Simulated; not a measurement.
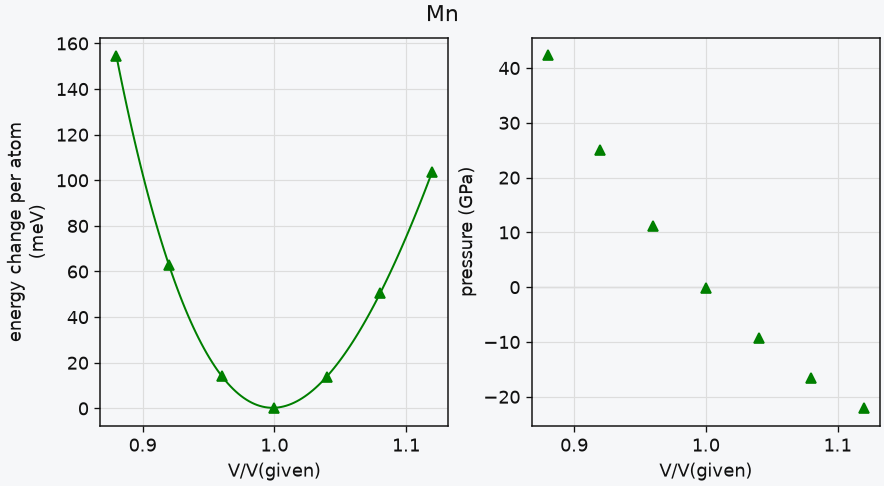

Caption: Energy change per atom and pressure against V/V(given) for Mn, space group Pm-3m (No. 221).

V(given) is 11.07 Å³/atom.

A third-order Birch–Murnaghan fit gives V0 = 11.05 Å³/atom, B0 = 252 GPa and B′ = 4.5. The energy change per atom is 155 meV at V/V(given) 0.88 and 104 meV at 1.12; the lowest computed point is at V/V(given) 1.00 (0 meV), and no other minimum shows. The pressure falls from 42.30 GPa at V/V(given) 0.88 to −22.12 GPa at 1.12, and changes sign near 1.00.

Calculation: plane-wave DFT, scalar-relativistic PAW made under PBE with cores redone for the functional, no dispersion; the given relaxed cell is scaled uniformly, energy at zero smearing counts from the unscaled cell, pressure at the given Fermi-Dirac smearing is positive in compression. Level: LDA, spin-polarised.

- wave cutoff: 420 eV
- smearing width: 0.05 eV
- k mesh: 16×16×16

Cell as given: a = 2.229 Å, b = 2.229 Å, c = 2.229 Å, α = 90.00°, β = 90.00°, γ = 90.00°; 1 atom.

Limits of the calculation: search for a lower magnetic state is off.

Time and hardware: 7 timed runs behind this took 2.5 to 3.8 s of wall time each (median 2.7 s), on 2 threads of Arm Neoverse V1. The hosts were shared, and the program was a development build.
